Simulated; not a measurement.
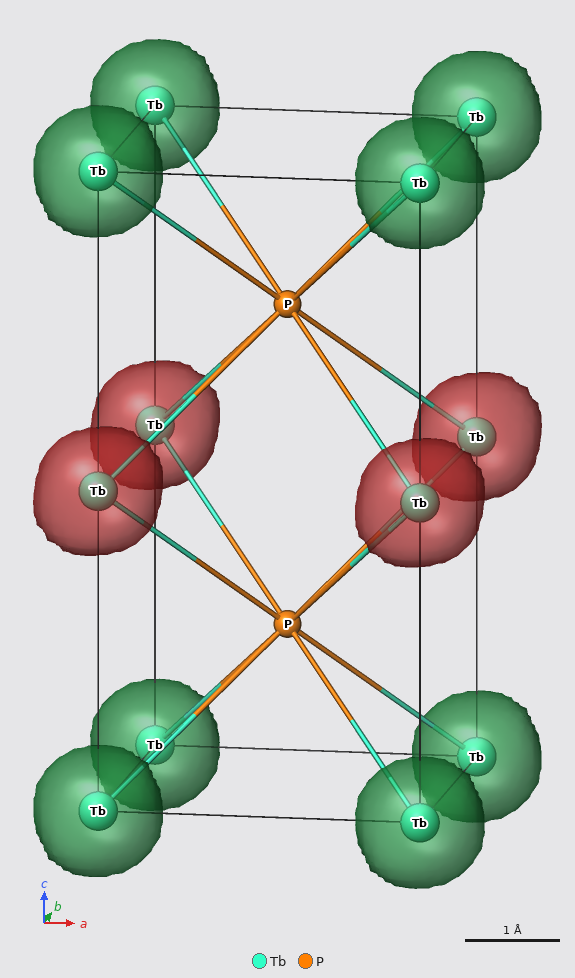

The picture shows: TbP. Isosurfaces of the spin density (up minus down) at +0.8 (green) and −0.8 e/Å³ (red), seen slightly off an axis. Sticks mark near contacts.

Space group Pm-3m; started from the CsCl prototype, which need not be the ambient phase; the SCF solution may not be the lowest one; Hubbard U of 6 eV on Tb f only; spin-polarised.

Computed with DFT PBE+U, scalar-relativistic, plane waves, PAW.

In a PAW calculation such maps are meaningful between the atoms, not at the nuclei.

### Which atoms carry the moments, and with what signs?

The largest spin moments sit on Tb: +6.1 μB and −6.1 μB in one cell of 4 atoms: antiferromagnetic in this solution, which needn't be the ground state, with some nearest magnetic neighbours parallel and some opposed. The cell of the calculation (4 atoms) carries 0.0 μB of net spin moment.

Timing: the PBE+U single point behind this (4 atoms in its input) took 18 s (wall time) on 2 threads of Arm Neoverse V2, with a peak memory of 0.75 GiB. The host was shared, and the program was a development build.
